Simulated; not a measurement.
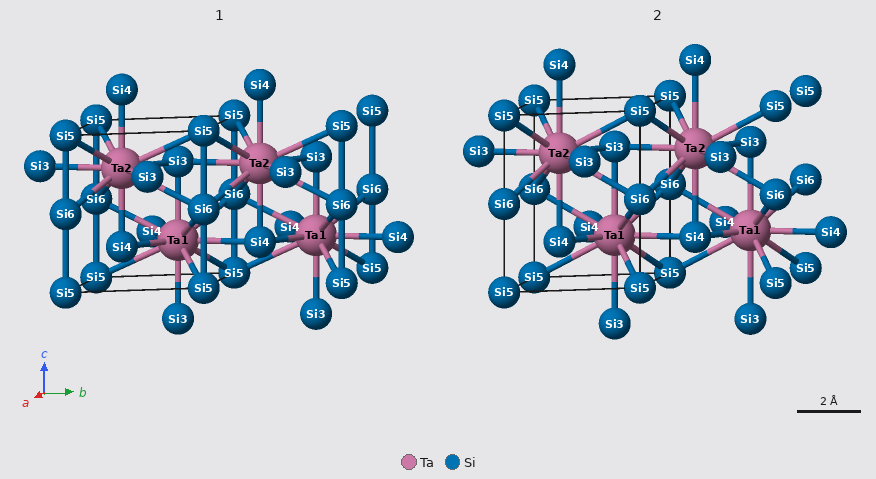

Two geometries of crystalline TaSi2 (a generated structure, set up in P6_3/mmc) (coarse preliminary run), drawn at one scale. One is the start of a relaxation, the other its converged end. The picture is a ball-and-stick view of the cell of the calculation, repeated 1 × 2 × 1 with one cell outlined, seen slightly off an axis.

Level of theory: DFT PBE, scalar-relativistic, plane waves, PAW. Settings: plane-wave cutoff 420 eV; k-point mesh 6 × 6 × 4; occupations gaussian; smearing width 0.1 eV; no spin polarisation; cell and atoms relaxed; force threshold 0.04 eV/Å; at most 70 steps.

Question: Which of the two is the end point?

Answer: Structure 1 is the relaxed one. The atoms keep their places relative to the cell (all moves are under 0.005 Å). The drawn cell changes as follows: a = b 4.528 → 4.604 Å (+1.7 %), c 5.651 → 5.019 Å (−11.2 %); the volume changes by −8.2 %. Some distances before and after: Ta1–Si3 2.826 → 2.509 Å, Si5–Si6 2.826 → 2.509 Å, Ta1–Si4 2.614 → 2.658 Å, Ta1–Si5 2.972 → 2.939 Å. Among the angles between lasting bonds that change: Ta1–Si6–Ta1 99.3° → 103.1°, Ta1–Si6–Ta2 80.7° → 76.9°. The space group stays P6_3/mmc (No. 194). After 4 accepted moves (6 points after the start) the energy has fallen by 162 meV per atom. All forces vanish by symmetry, so only the cell relaxes. Pressure: −9.33 GPa at the start and −0.02 GPa at the end. The line search rejected the trial step at point 3 of the run, counted from 0. The SCF was repeated once at an unchanged geometry on a basis and grid sized afresh for the cell, which shifted the energy by 0.1 meV per atom at most. Cost: 27 s on 1 thread of Arm Neoverse V2, with other jobs on the host, peak memory 0.37 GiB.
